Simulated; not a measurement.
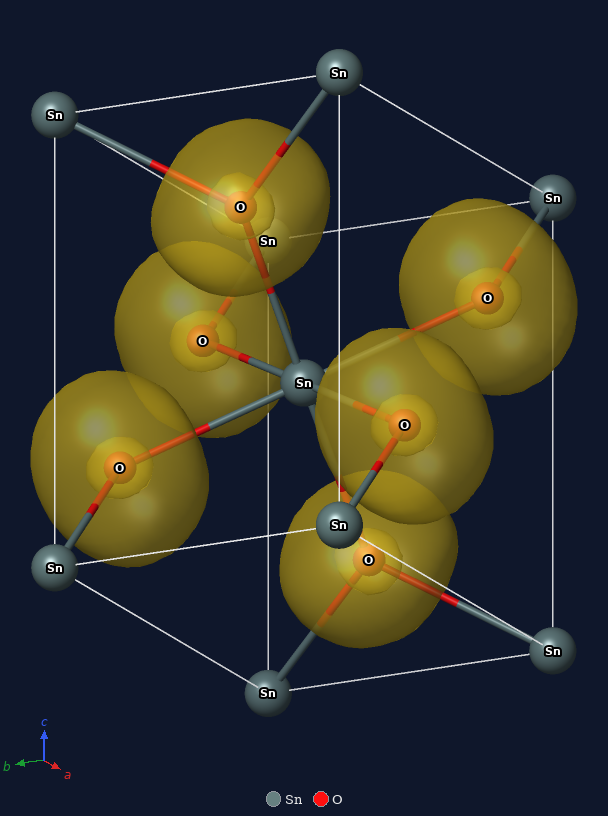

SnO₂. Isosurface of the ELF at 0.65 (yellow), seen at an oblique angle. Core shells and regions of very low density are left out. Sticks mark near contacts.

Space group Pm; started from the rutile prototype; changed on purpose from its base cell (atom 5 (O) moved 0.05 A along x); not relaxed (largest force 0.9 eV/Å).

All numbers below come from DFT r2SCAN, scalar-relativistic, plane waves, PAW.

Q: Describe the localisation domains.

A: At this value the surface marks out four regions wrapped around O (the valence shell of each), counted in one cell of 6 atoms. Any copies at cell faces, edges or corners count once.

Values along some short contacts:
Sn–O (2.02 Å): the ELF peaks at about 0.80 in the valence shell of O, 0.6 Å from its nucleus, and is about 0.25 at the midpoint (no localised pair shows between them). Sn–O (2.07 Å): the ELF peaks at about 0.80 in the valence shell of O, 0.6 Å from its nucleus, and is about 0.25 at the midpoint (no shared electron pair shows on this line).

Q: Does the calculation make it a metal, or give it a gap?

A: It is gapped, with a Kohn–Sham gap of 1.7 eV on the k-point mesh, an upper bound to the gap of this method.

Time and hardware: the r2SCAN single point behind this (6 atoms in its input) took 11 s on 4 threads of Intel Xeon Platinum 8488C (Sapphire Rapids), with a peak memory of 0.7 GiB. Launch command: `dft run input.yaml --threads 4 --pin off --max-ram 7168MiB --backend cpu --events-out ev --progress --plain --runs-dir out`. The host was shared with other jobs. The program was a development build.
